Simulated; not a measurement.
## HfS$_{2}$: a failed or faulty run and its cure

System: HfS$_{2}$ (P-3m1, 3 atoms in the cell).
Method of run A: DFT, PBE, plane waves, PAW, no spin polarisation.

The structure was built on a prototype by a generator. Some settings of this run were made unusual or wrong on purpose. The geometry comes from this level: r2scan-rvv10. Text and figures count atoms from 1; the logs count them from 0 in places.

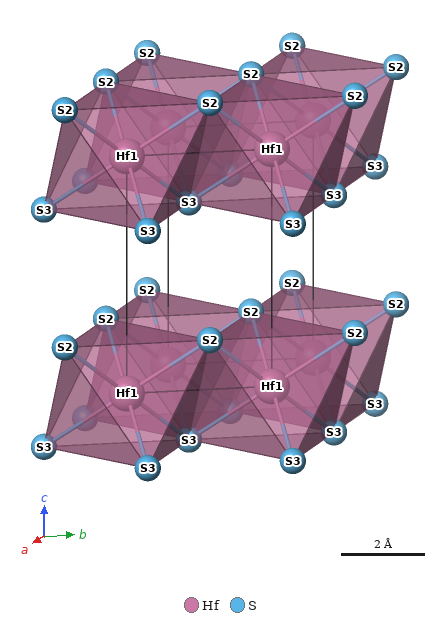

Figure 1. The structure as given in the input (polyhedral view of the cell of the calculation, seen slightly off an axis; polyhedra are completed across the faces of the cell; atoms are numbered from 1 in the order of the input).

**Input, run A**
```yaml
crystal:
  lattice:
    - [3.6302959563, 0.0, 0.0]
    - [-1.8151479781, 3.1439285214, 0.0]
    - [0.0, 0.0, 5.8783581538]
  atoms:
    - { symbol: Hf, position: [0.0, 0.0, 0.0] }
    - { symbol: S, position: [0.3333333333, 0.6666666667, 0.2446279711] }
    - { symbol: S, position: [0.6666666667, 0.3333333333, 0.7553720289] }
kpoints:
  mp_grid: { grid: [1, 1, 8] }
hamiltonian:
  xc: pbe
scf:
  occupations: { method: fixed }
  n_extra_bands: 4
output:
  forces: true
  stress: true
  eigenvalues: true
```

Command:
```bash
dft run input.yaml --threads 4 --pin off --max-ram 3686MiB --backend cpu --events-out ev --progress --plain --runs-dir out
```

Hardware: 4 threads of Arm Neoverse N1, 60 GiB of memory available, shared host.

**Output, shortened to warnings, some set-up lines, iterations and results (run A)**
```
Basis set: ecut = 420 eV, 1315 PW (Γ), exchange–correlation on 50×50×80 points (8 copies of the dense FFT grid, shifted against one another)
Symmetry: 12 space group operations
k-points: 5 of 8
Initial density: superposition of atomic densities (neutral atoms: chi_scale 0, normalization atom), corrected by the library's trained network
[...]
SCF iter   1: F=—  HF=-17523.703596 eV  |F-HF|=—  |Δ(HF+E_count)|=         —  Δρ=4.28e-2  dr2=1.62e0  ethr=1.77e-3  ⟨swp⟩=4.8  Hψ=432  notcnv=0  defer=10
SCF iter   2: F=—  HF=-17523.408926 eV  |F-HF|=—  |Δ(HF+E_count)|=   2.95e-1  Δρ=2.46e-2  dr2=5.26e-1  ethr=1.77e-3  ⟨swp⟩=2.0  Hψ=190  notcnv=0  defer=10
SCF iter   3: F=—  HF=-17523.404679 eV  |F-HF|=—  |Δ(HF+E_count)|=   4.25e-3  Δρ=4.99e-3  dr2=2.09e-2  ethr=1.38e-3  ⟨swp⟩=2.0  Hψ=204  notcnv=0  defer=6
SCF iter   4: F=—  HF=-17523.419736 eV  |F-HF|=—  |Δ(HF+E_count)|=   1.51e-2  Δρ=2.71e-3  dr2=5.94e-3  ethr=5.51e-5  ⟨swp⟩=2.0  Hψ=220  notcnv=0  defer=10
SCF iter   5: F=—  HF=-17523.416265 eV  |F-HF|=—  |Δ(HF+E_count)|=   3.47e-3  Δρ=8.08e-4  dr2=4.62e-4  ethr=1.56e-5  ⟨swp⟩=2.0  Hψ=220  notcnv=0  defer=10
SCF iter   6: F=—  HF=-17523.416748 eV  |F-HF|=—  |Δ(HF+E_count)|=   4.84e-4  Δρ=2.65e-4  dr2=8.88e-5  ethr=1.22e-6  ⟨swp⟩=2.0  Hψ=200  notcnv=0  defer=10
SCF iter   7: F=—  HF=-17523.416730 eV  |F-HF|=—  |Δ(HF+E_count)|=   1.84e-5  Δρ=6.22e-5  dr2=3.93e-6  ethr=2.34e-7  ⟨swp⟩=2.0  Hψ=190  notcnv=0  defer=5
SCF iter   8: F=—  HF=-17523.416733 eV  |F-HF|=—  |Δ(HF+E_count)|=   2.90e-6  Δρ=2.08e-5  dr2=4.45e-7  ethr=1.04e-8  ⟨swp⟩=2.0  Hψ=194  notcnv=0  defer=5
SCF iter   9: F=-17523.416733 eV  HF=-17523.416733 eV  |F-HF|=1.47e-8  |Δ(HF+E_count)|=   3.00e-7  Δρ=4.86e-6  dr2=2.29e-8  ethr=2.63e-10  ⟨swp⟩=7.0  Hψ=583  notcnv=0
SCF 1 converged in 9 iterations: F = -17523.416733 eV  dr2 = 2.29e-8
SCF converged after 9 iterations
Free energy (F): -17523.416733 eV
Harris-Foulkes:  -17523.416733 eV  (|F-HF|=1.47e-8)
Internal energy: -17523.416733 eV  (E = F + TS)
E sigma→0 (E₀):  -17523.416733 eV
Fermi energy:    9.819782 eV
--- Per-component energies (eV) ---
  E_band       = -189.728594
  E_kinetic    = 651.288335
  E_local      = -8220.777668  (includes V_loc(G=0)·N_el)
  E_nonlocal   = -1189.170743
  E_hartree    = 3797.287970
  E_xc         = -497.584601
  E_vxc        = -445.261645  (∫ρ·V_xc dr)
  E_paw        = -8125.788940  (= ΣΔE_a)
  E_vpaw       = 1419.612898  (= ΣTr[D̂ρ^β])
  E_aug_tail   = 0.000002  (compensation charges beyond the density's cutoff)
  E_ewald      = -3938.671089
  E_smearing   = -0.000000  (= −TS)
  E_closure    = -0.000000  (closes the sum)
  Σ components = -17523.416733   (vs F -17523.416733, Δ=0.00e0)
--- Forces (eV/Å), atoms counted from 1 ---
  atom   1  Hf     0.00000000     0.00000000     0.00000000
  atom   2  S     -0.00000000    -0.00000000    -2.95358079
  atom   3  S      0.00000000     0.00000000     2.95358079
  max |Σ_I F_I| component: 5.30e-31 eV/Å
--- Stress (GPa, compression-positive) ---
       29.687792      -0.000000       0.000000
       -0.000000      29.687792       0.000000
        0.000000       0.000000      -8.482273
  P = ⅓ Tr σ = 16.9644 GPa (169.644 kbar)
```

> What should be changed in this input?

Some settings of this run were drawn to be unusual or wrong. It converged; results that depend on the unusual settings are not reference values.

A run of the same system that converges differs from this input as follows (lines with − go, lines with + come):
```diff
-  mp_grid: { grid: [1, 1, 8] }
+  mp_grid: { grid: [6, 6, 4] }
```

**Output, shortened to warnings, some set-up lines, iterations and results (run B)**
```
Basis set: ecut = 420 eV, 1315 PW (Γ), exchange–correlation on 50×50×80 points (8 copies of the dense FFT grid, shifted against one another)
Symmetry: 12 space group operations
k-points: 24 of 144
Initial density: superposition of atomic densities (neutral atoms: chi_scale 0, normalization atom), corrected by the library's trained network
[...]
SCF iter   1: F=—  HF=-17530.159689 eV  |F-HF|=—  |Δ(HF+E_count)|=         —  Δρ=1.39e-3  dr2=6.30e-4  ethr=1.77e-3  ⟨swp⟩=4.9  Hψ=2086  notcnv=0  defer=46
SCF iter   2: F=—  HF=-17530.159245 eV  |F-HF|=—  |Δ(HF+E_count)|=   4.44e-4  Δρ=8.35e-4  dr2=2.51e-4  ethr=1.66e-6  ⟨swp⟩=2.8  Hψ=1267  notcnv=0  defer=46
SCF iter   3: F=—  HF=-17530.159583 eV  |F-HF|=—  |Δ(HF+E_count)|=   3.38e-4  Δρ=1.82e-4  dr2=6.87e-5  ethr=6.59e-7  ⟨swp⟩=2.0  Hψ=856  notcnv=0  defer=45
SCF iter   4: F=—  HF=-17530.159605 eV  |F-HF|=—  |Δ(HF+E_count)|=   2.24e-5  Δρ=8.62e-5  dr2=1.30e-5  ethr=1.81e-7  ⟨swp⟩=2.8  Hψ=859  notcnv=0
SCF iter   5: F=—  HF=-17530.159610 eV  |F-HF|=—  |Δ(HF+E_count)|=   5.33e-6  Δρ=4.60e-5  dr2=2.51e-6  ethr=3.43e-8  ⟨swp⟩=2.0  Hψ=874  notcnv=0
SCF iter   6: F=—  HF=-17530.159610 eV  |F-HF|=—  |Δ(HF+E_count)|=   5.39e-7  Δρ=1.89e-5  dr2=3.56e-7  ethr=6.61e-9  ⟨swp⟩=2.3  Hψ=1037  notcnv=0
SCF iter   7: F=-17530.159610 eV  HF=-17530.159610 eV  |F-HF|=5.59e-8  |Δ(HF+E_count)|=   3.25e-7  Δρ=6.28e-6  dr2=3.00e-8  ethr=2.63e-10  ⟨swp⟩=7.1  Hψ=2527  notcnv=0
SCF 1 converged in 7 iterations: F = -17530.159610 eV  dr2 = 3.00e-8
SCF converged after 7 iterations
Free energy (F): -17530.159610 eV
Harris-Foulkes:  -17530.159610 eV  (|F-HF|=5.59e-8)
Internal energy: -17530.159610 eV  (E = F + TS)
E sigma→0 (E₀):  -17530.159610 eV
Fermi energy:    9.052850 eV
--- Per-component energies (eV) ---
  E_band       = -209.960362
  E_kinetic    = 634.750014
  E_local      = -8203.415986  (includes V_loc(G=0)·N_el)
  E_nonlocal   = -1186.834819
  E_hartree    = 3785.708149
  E_xc         = -494.253834
  E_vxc        = -440.998163  (∫ρ·V_xc dr)
  E_paw        = -8127.442048  (= ΣΔE_a)
  E_vpaw       = 1415.122502  (= ΣTr[D̂ρ^β])
  E_aug_tail   = 0.000002  (compensation charges beyond the density's cutoff)
  E_ewald      = -3938.671089
  E_smearing   = -0.000000  (= −TS)
  E_closure    = -0.000000  (closes the sum)
  Σ components = -17530.159610   (vs F -17530.159610, Δ=0.00e0)
--- Forces (eV/Å), atoms counted from 1 ---
  atom   1  Hf     0.00000000    -0.00000000     0.00000000
  atom   2  S     -0.00000000     0.00000000     0.11380292
  atom   3  S      0.00000000    -0.00000000    -0.11380292
  max |Σ_I F_I| component: 9.25e-18 eV/Å
--- Stress (GPa, compression-positive) ---
        1.972272       0.000000       0.000000
       -0.000000       1.972272       0.000000
        0.000000       0.000000       2.639207
  P = ⅓ Tr σ = 2.1946 GPa (21.946 kbar)
```

**The two runs side by side**

| quantity | run A | run B |
| --- | --- | --- |
| outcome | converged | converged |
| free energy per atom (eV) | −5841.1389 | −5843.3865 |
| gap on the mesh (eV) | 1.47 | 1.04 |
| pressure (GPa) | 16.96 | 2.19 |
| largest force (eV/Å) | 2.954 | 0.114 |
| SCF iterations | 9 | 7 |
| irreducible k-points | 5 | 24 |
| plane waves at Γ | 1315 | 1315 |
| wall time (shared host) | 0.82 s | 1.3 s |

The free energy of run B is 2247.6 meV per atom lower, which measures how much it depends on this numerical setting. The gap on the mesh goes from 1.47 to 1.04 eV. The pressure goes from 16.96 to 2.19 GPa. The largest force goes from 2.954 to 0.114 eV/Å. The SCF takes 7 iterations against 9. The irreducible k-points go from 5 to 24.

Notes on run B: Spin–orbit coupling is left out, which matters for Hf.
